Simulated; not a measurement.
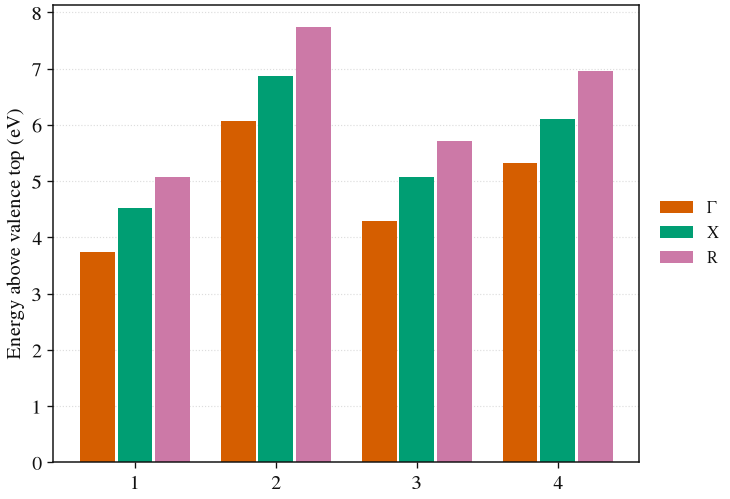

Lowest conduction level at each named k point, counted from the valence-band top at R, by several methods on one cell of cubic perovskite-type CaHfO$_{3}$, space group Pm-3m, 5 atoms in the cell, relaxed with r2SCAN; cubic a = 4.082 Å. All runs are without spin-orbit coupling and carry no moments. The cell is at 4 GPa in PBE.

Q: Which column is which method? They are HSE06, PBE, PBE0 and r2SCAN.

A: 1 is PBE; 2 is PBE0; 3 is r2SCAN; 4 is HSE06.

```csv
method,program,Γ (eV),X (eV),R (eV)
PBE,unnamed code,3.74,4.53,5.08
r2SCAN,unnamed code,4.30,5.07,5.71
HSE06,unnamed code,5.33,6.10,6.96
PBE0,unnamed code,6.07,6.87,7.74
```

Q: Does HSE06 shift these levels rigidly from PBE?

A: The shifts are +1.59 eV at Γ, +1.57 eV at X and +1.88 eV at R, and at points that aren't plotted +1.95 eV (M): over the named points that both runs hold, a spread of 0.38 eV on a mean of 1.75 eV, so one shift describes them only roughly.

Settings. PBE: built-in PAW set, 6×6×6 k mesh, 420 eV cutoff, Fermi-Dirac smearing of 0.02 eV. r2SCAN: built-in PAW set, 6×6×6 k mesh, 500 eV cutoff, fixed occupations. HSE06: built-in PAW set, 4×4×4 k mesh, 420 eV cutoff, fixed occupations. PBE0: built-in PAW set, 4×4×4 k mesh, 420 eV cutoff, fixed occupations.

These are four of the 8 methods that were run on this cell. Spin-orbit coupling is left out, which matters for Hf. CaHfO3 is cubic only at high temperature; at room temperature it is distorted. r2SCAN, HSE06 and PBE0: the PAW data sets were made with another functional. LDA, GGA and most meta-GGA functionals understate gaps.

Wall time of the runs with 5 atoms in the input, where recorded: PBE single point, 1.9 s; r2SCAN single point, 4.5 s; HSE06 single point, 47 s. They ran on 2 threads of Arm Neoverse V1. Launch command: `dft run input.yaml --threads 2 --pin off --max-ram 2211MiB --backend cpu --events-out ev --progress --plain --runs-dir out`. This isn't a like-for-like benchmark. The hosts were shared, and the program was a development build.
